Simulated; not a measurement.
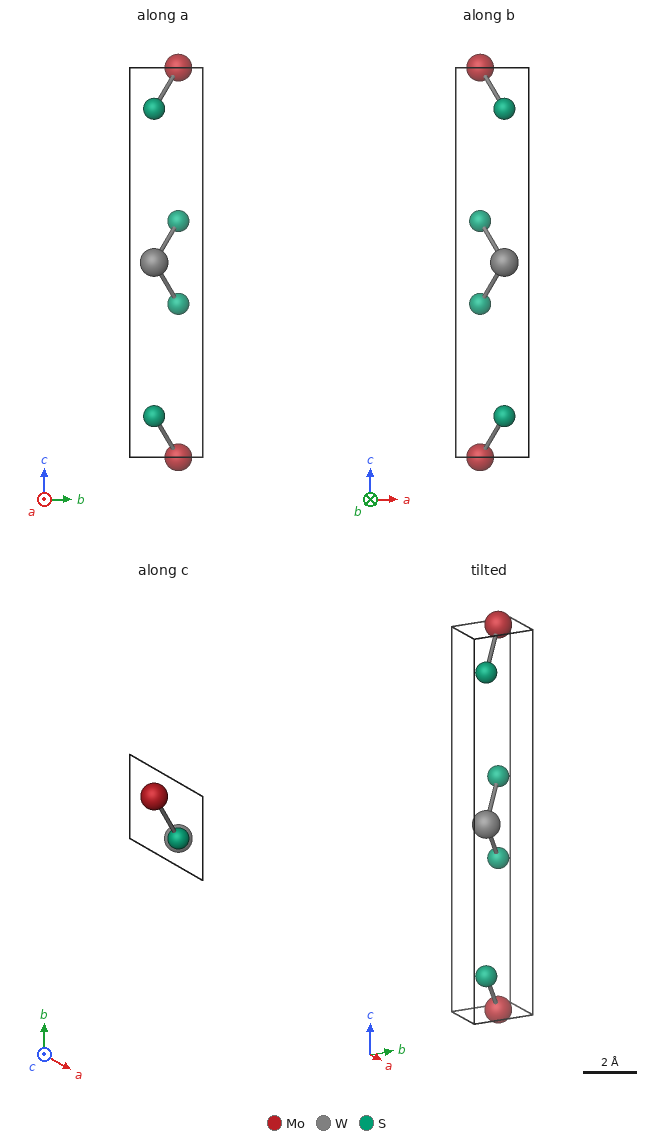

Ball-and-stick representation of a periodic structure, projected along the a axis, along the b axis, along the c axis and slightly off an axis. The conventional unit cell is drawn as a box.

Lattice parameters: a = 3.1865 Å, b = 3.1865 Å, c = 14.7924 Å, α = 90.000°, β = 90.000°, γ = 120.000°.

> Give the atomic positions as a CIF in P1 with every atom of the cell, with free fractional coordinates to two decimals.

```cif
data_structure
_symmetry_space_group_name_H-M 'P 1'
_symmetry_Int_Tables_number 1
_cell_length_a 3.1865
_cell_length_b 3.1865
_cell_length_c 14.7924
_cell_angle_alpha 90.000
_cell_angle_beta 90.000
_cell_angle_gamma 120.000
_cell_volume 130.08
loop_
_atom_site_label
_atom_site_type_symbol
_atom_site_fract_x
_atom_site_fract_y
_atom_site_fract_z
_atom_site_occupancy
Mo1 Mo 0.3333 0.6667 0.00 1
W1 W 0.6667 0.3333 0.50 1
S1 S 0.3333 0.6667 0.39 1
S2 S 0.6667 0.3333 0.89 1
S3 S 0.3333 0.6667 0.61 1
S4 S 0.6667 0.3333 0.11 1
```

The model was built from a structure type filled with these elements by a generator (whether the compound takes this form wasn't checked). The geometry was optimised with DFT PBE, scalar-relativistic, plane waves, PAW.

Run time: the PBE cell relaxation behind this (6 atoms in its input) needed 62 s of wall time on one thread of Intel Xeon 6975P-C (Granite Rapids), with a peak memory of 0.52 GiB. Launch command: `dft run input.yaml --threads 1 --pin off --max-ram 2560MiB --backend cpu --events-out ev --progress --plain --runs-dir out`. The host was shared with other jobs. The program was a development build.
